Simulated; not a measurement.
Consider HfSiO4.

```
Hf Si O
1.0
    10.15045    0.00000   -0.34763
     0.00000    2.97854    0.00000
    -2.47868    0.00000    4.54464
Hf Si O
2 2 8
Direct
  0.00000 0.50000 0.50000
  0.50000 0.00000 0.50000
  0.00000 0.00000 0.00000
  0.50000 0.50000 0.00000
  0.10724 0.50000 0.24357
  0.60724 0.00000 0.24357
  0.10325 0.00000 0.81217
  0.60325 0.50000 0.81217
  0.39276 0.00000 0.75643
  0.89276 0.50000 0.75643
  0.39675 0.50000 0.18783
  0.89675 0.00000 0.18783
```

Space group C2/m; a cell that goes back to a database of computed crystals (as listed there, or changed since), not necessarily the ambient phase; started from the CaPbI4-12 prototype, which need not be the ambient phase.

These are results of DFT, r2SCAN+rVV10, plane waves, PAW, not measurements.

Question: What will maps of the valence pseudo-density and electron localisation function show?

Answer: Si–O (1.76 Å): ρ is about 0.96 e/Å³ halfway; the ELF peaks at about 0.85 between the atoms.
Hf–O (2.10 Å): the density is about 0.76 e/Å³ at the midpoint; the ELF peaks at about 0.85 in the valence shell of O, 0.6 Å from its nucleus, and drops to about 0.20 between the two atoms: no localised pair shows between them.

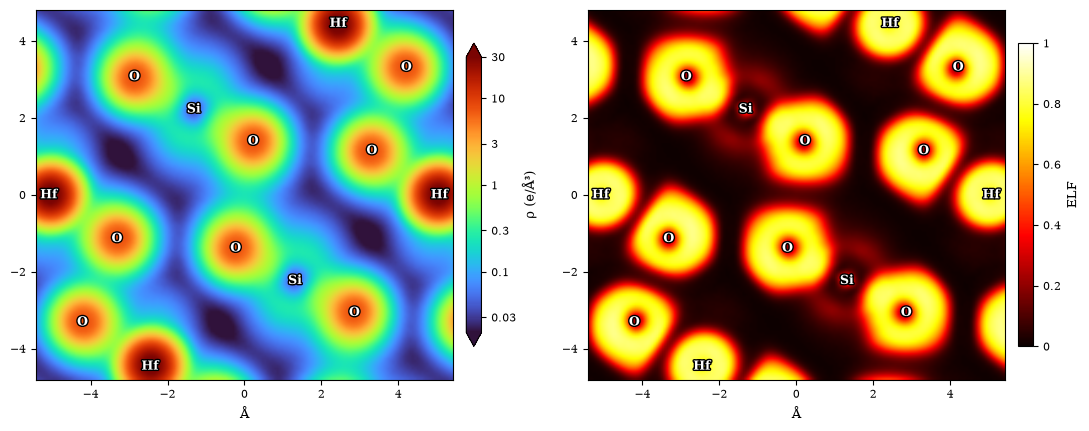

Computed valence pseudo-density and electron localisation function on the (010) plane of the conventional cell, in this order. 

In a PAW calculation such maps are meaningful between the atoms, not at the nuclei.

Timing: the r2SCAN+rVV10 relaxation behind this (6 atoms in its input) needed 2.1 min of wall time on 2 threads of AMD EPYC 7R13 (Zen 3), with a peak memory of 1.3 GiB. Launch command: `dft run input.yaml --threads 2 --pin off --max-ram 20275MiB --backend cpu --events-out ev --progress --plain --runs-dir out`. The host was shared, and the program was a development build.
